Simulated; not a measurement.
**Wannier-function calculation of MgS**

The run: Wannier-function calculation of MgS (P6₃mc, 4 atoms in the cell). Method and program: maximally localised Wannier functions of PBE bands, plane waves, PAW, no spin polarisation.

The structure was built on a prototype by a generator. The geometry comes from this level: r2SCAN. It belongs to a series of runs on one base structure; here: anion p.

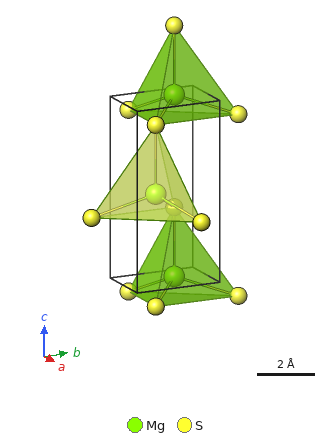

**Figure 1.** The structure as given in the input (polyhedral view of the cell of the calculation, seen slightly off an axis; polyhedra are completed across the faces of the cell).

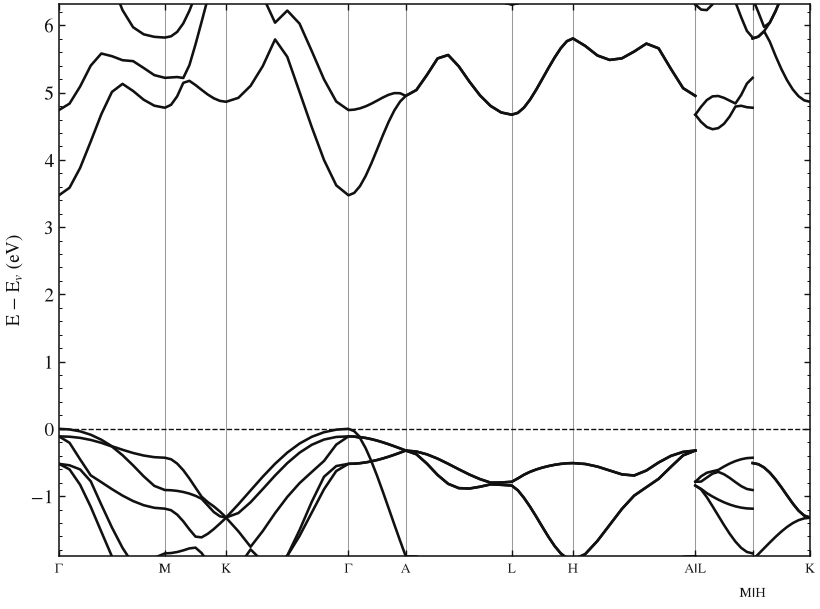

**Figure 2.** Band structure along Γ–M–K–Γ–A–L–H–A|L–M|H–K, with energies from the valence-band top. There is a gap of 3.47 eV on this path, direct, at Γ.

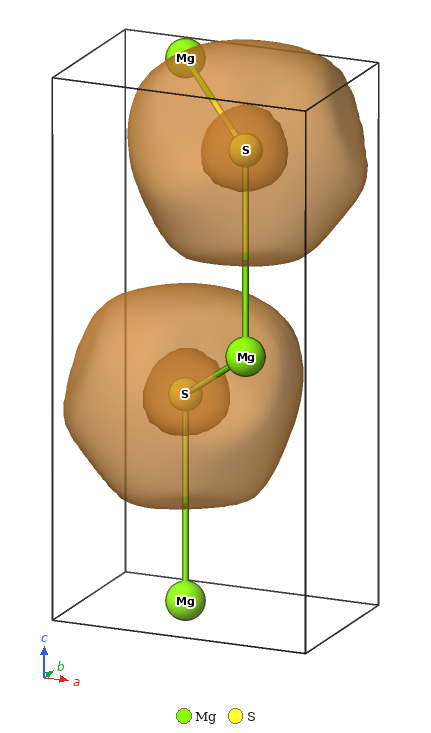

**Figure 3.** Isosurface of the ELF at 0.65 (orange), seen slightly off an axis. Only the valence region is drawn (cores and ρ < 0.01 e/Å³ removed). Sticks mark near contacts. The outline is the cell set on symmetry axes. Values along some short contacts: Mg–S (2.45 Å): the ELF is about 0.80 at the midpoint. The fields are those of the smooth PAW valence density.

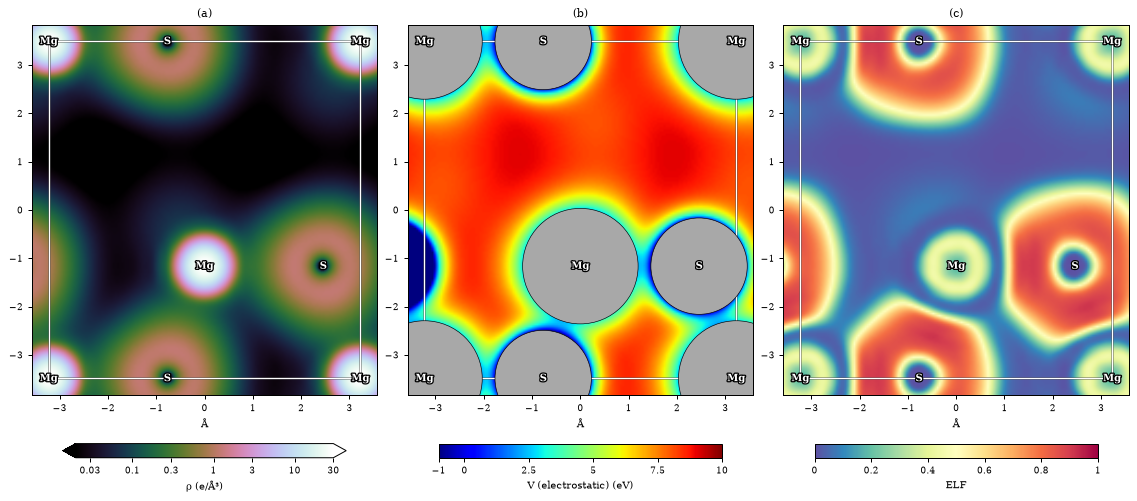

**Figure 4.** (a) valence pseudo-density; (b) electrostatic potential (local pseudopotential plus Hartree) felt by an electron; (c) electron localisation function on the (110) plane of the conventional cell. Grey discs, where drawn, cover atomic cores. The plane passes through Mg and S nuclei. Mg–S (2.45 Å): the density is about 0.37 e/Å³ at the midpoint; the ELF is about 0.80 at the midpoint. Away from the nuclei the density in this plane falls to 0.009 e/Å³ at its lowest. Outside the cores the potential energy rises away from the atoms and is highest about 2.4 Å from the nearest atoms; outside the discs it spans about 9 eV, and its zero is arbitrary.

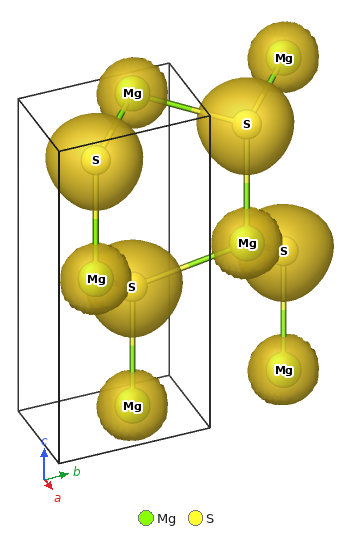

**Figure 5.** Isosurface of the valence pseudo-density at 0.6 e/Å³ (yellow), seen slightly off an axis. Sticks mark near contacts. The outline is the cell set on symmetry axes. At this value the density breaks into separate islands; it holds about 70 % of the electrons treated as valence (semicore included). It is pinched off along the Mg–S (2.45 Å) contacts. On the grid the lowest density along these lines, outside the cores, is 0.26 e/Å³ (Mg–S, 2.45 Å).

The input that produced these results follows, with the program's output.

## Input
```yaml
crystal:
  lattice:
    - [4.028625632, 0.0, 0.0]
    - [-2.014312816, 3.4888921397, 0.0]
    - [0.0, 0.0, 6.4543927776]
  atoms:
    - { symbol: Mg, position: [0.3333333333, 0.6666666667, -0.0028727191] }
    - { symbol: Mg, position: [0.6666666667, 0.3333333333, 0.4971272809] }
    - { symbol: S, position: [0.3333333333, 0.6666666667, 0.3778727191] }
    - { symbol: S, position: [0.6666666667, 0.3333333333, 0.8778727191] }
kpoints:
  mp_grid: { grid: [6, 6, 4] }
  band_path:
    path:
      - [[0.0, 0.0, 0.0], [0.5, -3.985455483862e-17, 1.734033756286e-35], [0.3333333333333, 0.3333333333333, 3.468067512571e-35], [0.0, 0.0, 0.0], [0.0, -7.348181866542e-53, 0.5], [0.5, -3.985455483862e-17, 0.5], [0.3333333333333, 0.3333333333333, 0.5], [0.0, -7.348181866542e-53, 0.5]]
      - [[0.5, -3.985455483862e-17, 0.5], [0.5, -3.985455483862e-17, 1.734033756286e-35]]
      - [[0.3333333333333, 0.3333333333333, 0.5], [0.3333333333333, 0.3333333333333, 3.468067512571e-35]]
    npoints: 10
hamiltonian:
  xc: pbe
scf:
  occupations: { method: fixed }
  n_extra_bands: 6
output:
  forces: false
  stress: false
  eigenvalues: true
  wannier:
    kmesh: [6, 6, 4]
    projections: [{ species: S, l: p, shell: 3 }]
    minimise: true
    write_hr: true
    conv_tol: 1.0e-08
    max_iter: 3000
  write_density: true
  write_potential: true
  elf: true
  volumetric_format: npy
```

## File wannier.win
```
! dft wannier90 interface
! projections by site (counted from 0) and shell: 2 3P, 3 3P
! states of the run's bands (counted from 1): 11-16
! their least projectability: 0.9111
num_bands = 6
num_wann  = 6
num_iter  = 2000
conv_tol = 1e-8
conv_window = 5
guiding_centres = true
write_hr = true

begin unit_cell_cart
Ang
        4.028625632029364                      0.0                      0.0
       -2.014312816014682       3.4888921396745696                      0.0
                      0.0                      0.0             6.4543927776
end unit_cell_cart

begin atoms_frac
Mg        0.3333333333333333       0.6666666666666666            -0.0028727191
Mg        0.6666666666666666       0.3333333333333333             0.4971272809
S         0.3333333333333333       0.6666666666666666             0.3778727191
S         0.6666666666666666       0.3333333333333333             0.8778727191
end atoms_frac

mp_grid = 6 6 4
```

Launch command:
```bash
dft run input.yaml --threads 4 --pin off --max-ram 3686MiB --backend cpu --events-out ev --progress --plain --runs-dir out
```

## Log
```
scf.n_extra_bands = 6 over 16 filled bands (N_el = 32.0): the run solves 22 bands
Engine: dft, aarch64-unknown-linux-gnu
Pseudopotentials: kind: paw
Pseudopotential: Mg, paw, valence charge 10, recommended cutoff 420 eV (normal), Mg.paw
Pseudopotential: S, paw, valence charge 6, recommended cutoff 420 eV (normal), S.paw
Functional definition: PBE
  parameter kappa = 0.804
  parameter beta = 0.06672455060314922
  exchange = pbe_x(kappa = kappa, mu = beta*pi^2/3)
  correlation = pbe_c(beta = beta)
Crystal: 4 atoms, lattice volume = 90.719 Å³
Basis set: ecut = 420 eV, 1785 PW (Γ)
Bands: 22, of which v1, the nominal top of the filled ones, is band 16 counted from 1 (15 counted from 0)
Symmetry: 12 space group operations
Space group: P63mc (ITA 186), of the structure as read, at distance tolerance 4.5e-5 Å
k-points: 21 of 144 (time reversal used)
Non-local potential: Mg, projectors of the file, l = 0: 3, l = 1: 2, l = 2: 1
Non-local potential: S, projectors of the file, l = 0: 2, l = 1: 2, l = 2: 2
PAW form: soft (Blöchl's): semilocal exchange-correlation on the pseudo side does not see the compensation charge
PAW one-centre angular grid: Mg, 110 points (default); XC on 64 Gauss nodes
PAW one-centre angular grid: S, 110 points (default); XC on 64 Gauss nodes
Initial density: superposition of atomic densities (neutral atoms: chi_scale 0, normalization atom), corrected by the library's trained network
Initial wavefunctions: pseudopotential atomic-orbital guess
Functional: x = pbe(κ = 0.804, μ = 0.2195149727645171), c = pbe(β = 0.06672455060314922)
SCF iter   1: F=—  HF=-5657.474226 eV  |F-HF|=—  |Δ(HF+E_count)|=         —  Δρ=5.93e-4  dr2=2.03e-4  ethr=1.77e-3  ⟨swp⟩=5.0  Hψ=1942  notcnv=0  defer=78
preconditioner: auto → Resta (q_TF=auto, 2.293 Å⁻¹)  ε∞=3.2  [insulator: Δε(μ)=3.469 eV  Ē_g=10.504 eV  n_scr=22 (ndim 8)  ℏωp=15.6 eV  f_vac=0.036  ε∞_Penn≈3.2]
SCF iter   2: F=—  HF=-5657.470933 eV  |F-HF|=—  |Δ(HF+E_count)|=   3.29e-3  Δρ=3.70e-4  dr2=1.49e-4  ethr=6.34e-7  ⟨swp⟩=3.0  Hψ=1072  notcnv=0  defer=83
SCF iter   3: F=—  HF=-5657.470907 eV  |F-HF|=—  |Δ(HF+E_count)|=   2.55e-5  Δρ=2.29e-4  dr2=5.67e-5  ethr=4.66e-7  ⟨swp⟩=2.0  Hψ=538  notcnv=0  defer=79
SCF iter   4: F=—  HF=-5657.470938 eV  |F-HF|=—  |Δ(HF+E_count)|=   3.09e-5  Δρ=7.44e-5  dr2=4.62e-6  ethr=1.77e-7  ⟨swp⟩=3.0  Hψ=789  notcnv=0  defer=79
SCF iter   5: F=—  HF=-5657.470946 eV  |F-HF|=—  |Δ(HF+E_count)|=   7.70e-6  Δρ=4.35e-5  dr2=1.55e-6  ethr=1.44e-8  ⟨swp⟩=2.2  Hψ=616  notcnv=0  defer=84
SCF iter   6: F=—  HF=-5657.470946 eV  |F-HF|=—  |Δ(HF+E_count)|=   5.53e-7  Δρ=1.27e-5  dr2=1.32e-7  ethr=4.86e-9  ⟨swp⟩=3.0  Hψ=760  notcnv=0  defer=84
SCF iter   7: F=-5657.470946 eV  HF=-5657.470946 eV  |F-HF|=2.08e-9  |Δ(HF+E_count)|=   4.28e-8  Δρ=1.89e-6  dr2=3.83e-9  ethr=3.13e-10  ⟨swp⟩=8.0  Hψ=1939  notcnv=0
SCF 1 converged in 7 iterations: F = -5657.470946 eV  dr2 = 3.83e-9
  greatest PAW one-centre occupation: 1.000 electrons in one spin orbital (limit 2), on the Mg atom at site 1 (counted from 0), in its partial waves of l = 0
NSCF: frozen V_eff on 93 k-points
NSCF: frozen V_eff on 24 k-points
the Wannier pass solved 24 of the 144 points of its mesh, and has the states at the others by symmetry: states obtained by the crystal's operations at points that were solved too leave a residual of 1.68e-13 eV (read by the count's bands and the next), within 6.67e-6 eV
SCF converged after 7 iterations
Free energy (F): -5657.470946 eV
Harris-Foulkes:  -5657.470946 eV  (|F-HF|=2.08e-9)
Internal energy: -5657.470946 eV  (E = F + TS)
E sigma→0 (E₀):  -5657.470946 eV
Fermi energy:    3.228956 eV
--- Per-component energies (eV) ---
  E_band       = -739.885717
  E_kinetic    = 368.310979
  E_local      = -3773.110745  (includes V_loc(G=0)·N_el)
  E_nonlocal   = 247.177188
  E_hartree    = 1367.930126
  E_xc         = -254.254217
  E_vxc        = -252.280846  (∫ρ·V_xc dr)
  E_paw        = -1785.522021  (= ΣΔE_a)
  E_vpaw       = -65.842197  (= ΣTr[D̂ρ^β])
  E_aug_tail   = -0.000003  (compensation charges beyond the density's cutoff)
  E_ewald      = -1828.002252
  E_smearing   = -0.000000  (= −TS)
  E_closure    = -0.000000  (closes the sum)
  Σ components = -5657.470946   (vs F -5657.470946, Δ=0.00e0)
--- Band table (eV; the first three rows and the last of 21) ---
  k-point 0: bands = ["-70.6446", "-70.6445", "-37.4037", "-37.4010", "-37.3985", "-37.3985", "-37.3980", "-37.3980", "-8.1442", "-7.4190", "0.0348", "2.7085", "2.7085", "3.1168", "3.1168", "3.2290", "6.7019", "7.9693", "10.7527", "10.7527", "11.4120", "11.7534"]
  k-point 1: bands = ["-70.6446", "-70.6446", "-37.4033", "-37.4014", "-37.3984", "-37.3984", "-37.3981", "-37.3981", "-8.0513", "-7.5413", "0.3918", "2.5282", "2.7650", "2.7650", "3.0535", "3.0535", "7.3847", "8.1097", "10.7128", "10.7128", "11.0243", "11.3878"]
  k-point 2: bands = ["-70.6446", "-70.6446", "-37.4023", "-37.4023", "-37.3983", "-37.3983", "-37.3983", "-37.3983", "-7.8106", "-7.8106", "1.3328", "1.3328", "2.9058", "2.9058", "2.9058", "2.9058", "8.1806", "8.1806", "10.8435", "10.8435", "10.8925", "10.8925"]
  k-point 20: bands = ["-70.6445", "-70.6445", "-37.4024", "-37.4024", "-37.3995", "-37.3995", "-37.3994", "-37.3994", "-7.2888", "-7.2888", "0.4745", "0.4745", "1.2804", "1.2804", "2.7193", "2.7193", "9.0342", "9.0342", "9.6313", "9.6313", "11.6332", "11.6332"]
Wannier search: line search 1 of at most 3000: gauge-dependent spread (as the search counts it) 0.0909376 Å², largest recent change 4.0e-3 Å² and fall left 2.8e-6 Å² against conv_tol 1.0e-8 Å², 0 stops escaped
```

## File rho_z.tsv
```
# z_ang	rho[e/angstrom^3]
# format = dft-planar-average/11
# lattice	4.028625632	0.000000000	0.000000000
# lattice	-2.014312816	3.488892140	0.000000000
# lattice	0.000000000	0.000000000	6.454392778
# sites	4
# site	12	0.000000000	2.325928093	-0.018541657
# site	12	2.014312816	1.162964047	3.208654731
# site	16	0.000000000	2.325928093	2.438938949
# site	16	2.014312816	1.162964047	5.666135338
0.000000	1.084127e0
0.143431	8.740357e-1
0.286862	5.316254e-1
0.430293	2.510858e-1
0.573724	1.118295e-1
0.717155	6.779200e-2
0.860586	5.788945e-2
1.004017	5.954803e-2
1.147448	6.892982e-2
1.290879	8.552763e-2
1.434310	1.103995e-1
1.577740	1.444520e-1
1.721171	1.860712e-1
1.864602	2.289328e-1
2.008033	2.641669e-1
2.151464	2.867116e-1
2.294895	3.006230e-1
2.438326	3.158789e-1
2.581757	3.492621e-1
2.725188	4.449147e-1
2.868619	6.512693e-1
3.012050	9.229137e-1
3.155481	1.091407e0
3.298912	1.007720e0
3.442343	7.061557e-1
3.585774	3.748003e-1
3.729205	1.649435e-1
3.872636	8.255963e-2
4.016067	6.078042e-2
4.159498	5.764747e-2
4.302929	6.335332e-2
4.446359	7.627991e-2
4.589790	9.684696e-2
4.733221	1.262837e-1
4.876652	1.645971e-1
5.020083	2.079046e-1
5.163514	2.479951e-1
5.306945	2.770012e-1
5.450376	2.941666e-1
5.593807	3.073892e-1
5.737238	3.283869e-1
5.880669	3.854021e-1
6.024100	5.337186e-1
6.167531	7.875081e-1
6.310962	1.032299e0
```

## File v_z.tsv
```
# z_ang	v_es[eV]	v_tot[eV]
# format = dft-planar-average/11
# xc	pbe
# density_cutoff_ev	1680
# datasets	Mg=:simpson_from_first_knot:soft	S=:simpson_from_first_knot:soft
# lattice	4.028625632	0.000000000	0.000000000
# lattice	-2.014312816	3.488892140	0.000000000
# lattice	0.000000000	0.000000000	6.454392778
# sites	4
# site	12	0.000000000	2.325928093	-0.018541657
# site	12	2.014312816	1.162964047	3.208654731
# site	16	0.000000000	2.325928093	2.438938949
# site	16	2.014312816	1.162964047	5.666135338
0.000000	-2.740177e0	-1.234173e1
0.143431	-1.337132e0	-1.028115e1
0.286862	4.426647e-1	-7.721343e0
0.430293	2.391702e0	-4.941565e0
0.573724	4.131670e0	-2.414111e0
0.717155	5.430937e0	-5.665525e-1
0.860586	6.328793e0	5.071396e-1
1.004017	6.983455e0	1.159125e0
1.147448	7.432208e0	1.412027e0
1.290879	7.620971e0	1.251847e0
1.434310	7.489253e0	7.037092e-1
1.577740	6.910778e0	-4.051854e-1
1.721171	5.712248e0	-2.192639e0
1.864602	4.034265e0	-4.446297e0
2.008033	2.354908e0	-6.668414e0
2.151464	1.021266e0	-8.545873e0
2.294895	2.209745e-2	-1.003305e1
2.438326	-8.329036e-1	-1.124169e1
2.581757	-1.775167e0	-1.237940e1
2.725188	-2.848126e0	-1.349093e1
2.868619	-3.708737e0	-1.421864e1
3.012050	-3.887662e0	-1.415282e1
3.155481	-3.276000e0	-1.315019e1
3.298912	-2.089653e0	-1.137854e1
3.442343	-4.880593e-1	-9.055503e0
3.585774	1.419539e0	-6.328500e0
3.729205	3.308491e0	-3.618895e0
3.872636	4.840034e0	-1.383397e0
4.016067	5.919151e0	4.522728e-2
4.159498	6.680517e0	8.740142e-1
4.302929	7.236268e0	1.342925e0
4.446359	7.562947e0	1.376616e0
4.589790	7.599788e0	1.034824e0
4.733221	7.269125e0	2.312229e-1
4.876652	6.391459e0	-1.216728e0
5.020083	4.906600e0	-3.291226e0
5.163514	3.164320e0	-5.588990e0
5.306945	1.638740e0	-7.657344e0
5.450376	4.896016e-1	-9.334628e0
5.593807	-4.082549e-1	-1.065984e1
5.737238	-1.282281e0	-1.180796e1
5.880669	-2.307857e0	-1.295261e1
6.024100	-3.338109e0	-1.393359e1
6.167531	-3.901741e0	-1.430063e1
6.310962	-3.670045e0	-1.376535e1
```

## File wannier.spreads.toml
```
omega_i_ang2 = 11.293063135067868
omega_d_ang2 = 0.0013627918385632275
omega_od_ang2 = 0.08945682258855171
omega_total_ang2 = 11.383882749494983
least_projectability = 0.9111019903555065
b_vectors_match_mmn = true
n_iter = 41
converged = true
rejected_fitted_steps = 2

[[wannier]]
r = [1.9759071032063673, 1.2207655336609, 5.711207773234808]
spread = 1.8855918704481738

[[wannier]]
r = [-0.03085502770859027, 2.3880889222184916, 2.4840113904655765]
spread = 1.8855918713933022

[[wannier]]
r = [0.03840530414931207, 2.268126423003044, 2.484011391051814]
spread = 1.8855918718203348

[[wannier]]
r = [2.0451682065079333, 1.1008034797842385, 5.711207785892672]
spread = 1.8855918723655591

[[wannier]]
r = [2.020667442212741, 1.1666328098710737, 5.576509051455062]
spread = 1.9207576317138972

[[wannier]]
r = [-0.006354589051545479, 2.32225926558908, 2.349312662733869]
spread = 1.9207576317528403

[[curvature_check]]
after_line_search = 8
omega_tilde_before_ang2 = 0.09085200794509728
krylov_steps = 24
lowest_ritz_value_ang2 = -0.0005473141962866647
residual_ang2 = 1.4845946795106286e-18
settled = true
first_negative_step = 4
curvature_along_ang2 = -0.0005444282084441118
angle_rad = 0.1362928656600141
omega_tilde_after_ang2 = 0.09084723015140811
outcome = "escaped"

[[curvature_check]]
after_line_search = 41
omega_tilde_before_ang2 = 0.09081961442711493
krylov_steps = 19
lowest_ritz_value_ang2 = 0.0005473199291093936
residual_ang2 = 1.479669696399624e-12
settled = true
outcome = "no-negative-curvature"
```

## Key numbers

| quantity | value |
| --- | --- |
| outcome | converged |
| space group (tolerance 0.01 Å) | P6₃mc (186) |
| electrons treated | 32 |
| free energy | −5657.4709 eV |
| total spread of the Wannier functions | 11.384 Å² |
| Fermi energy | 3.229 eV |
| gap on the k-point mesh | 3.47 eV |
| hardware | 4 threads of Arm Neoverse N1, 60 GiB of memory available, shared host |
| wall time | 7.2 s (CPU time 26 s) |
| peak memory | 0.43 GiB |
